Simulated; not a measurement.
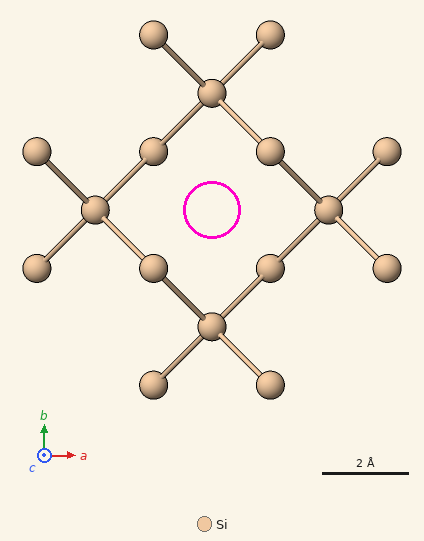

Perfect Si. Style: ball-and-stick. Shown: the atoms within 5.4 Å of one point, in a slice 4.2 Å thick across the line of sight, along the c axis.

Method: DFT, PBEsol, PAW, plane waves. Settings: plane-wave cutoff 420 eV; k-point mesh 1 × 1 × 1; mesh shifted by (0.25, 0.25, 0.25); no spin polarisation. Fermi-Dirac smearing of 0.01 eV. A uniform background neutralises the charged cell. The axes drawn are those of the host's conventional cell.

An extra silicon atom is put between the host's atoms (an interstitial) at the ringed place, in charge state +2. The supercell has 64 sites, and the atoms are relaxed at the host's cell.

How do the neighbours respond?

Answer. The Si atom starts at a place that has, in the undisturbed host, about 10 Si at 2.35 to 2.72 Å around it and ends with 10 Si at 2.45 to 2.77 Å. Of the host's atoms, a silicon atom moves furthest from its site, by 0.13 Å.

The relaxed defect, seen from the same direction:

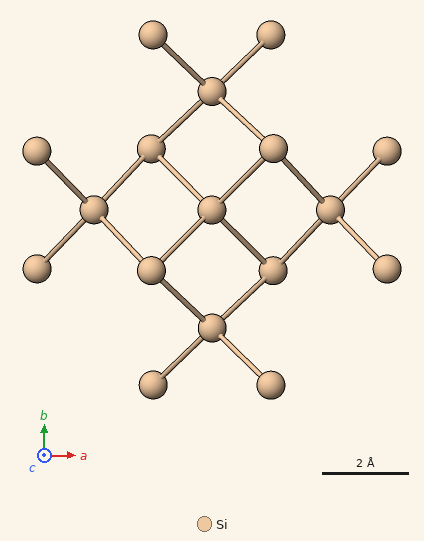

Limits of the set-up: the cell is charged, on a uniform background, and energies carry no finite-size correction.

Time and hardware: the PBEsol relaxation behind this (65 atoms in its input) took 38 s (wall time) on 7 threads (processor not recorded). The program was a development build.
